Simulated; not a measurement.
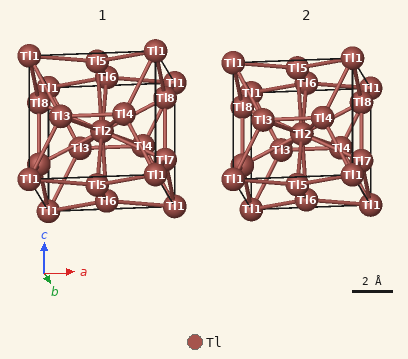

Two geometries of crystalline Tl (a generated structure, set up in Pm-3n), drawn at one scale. One is the start of a relaxation, the other its converged end. Style: ball-and-stick. Shown: the cell of the calculation, from a free direction.

Theory: DFT, revPBE, plane waves (420 eV) with PAW, scalar-relativistic. Settings: plane-wave cutoff 420 eV; k-point mesh 4 × 4 × 4; occupations fermi dirac; smearing width 0.1 eV; no spin polarisation; cell and atoms relaxed; force threshold 0.01 eV/Å; at most 60 steps.

> Which of the two is the end point?

Structure 1 is the relaxed one. Phase: A15. No atom moves by more than 0.005 Å relative to the cell. The drawn cell changes as follows: a = b = c 6.076 → 6.437 Å (+5.9 %); the volume changes by +18.9 %. Some distances before and after: Tl1–Tl3 3.397 → 3.598 Å, Tl3–Tl4 3.038 → 3.218 Å. The space group stays Pm-3n (No. 223). Over 3 accepted moves (4 points after the start) the energy falls by 0.656 eV per cell of the calculation. All forces vanish by symmetry, so only the cell relaxes. Pressure: 6.01 GPa at the start and −0.02 GPa at the end. The SCF was repeated once at an unchanged geometry on a basis and grid sized afresh for the cell, which shifted the energy by 7.7 meV per cell of the calculation at most.

Cost: the revPBE relaxation behind this (8 atoms in its input) took 7.3 s of wall time on 4 threads of Arm Neoverse V2, with a peak memory of 0.72 GiB. Launch command: `dft run input.yaml --threads 4 --pin off --max-ram 8192MiB --backend cpu --events-out ev --progress --plain --runs-dir out`. The host was shared, and the program was a development build.
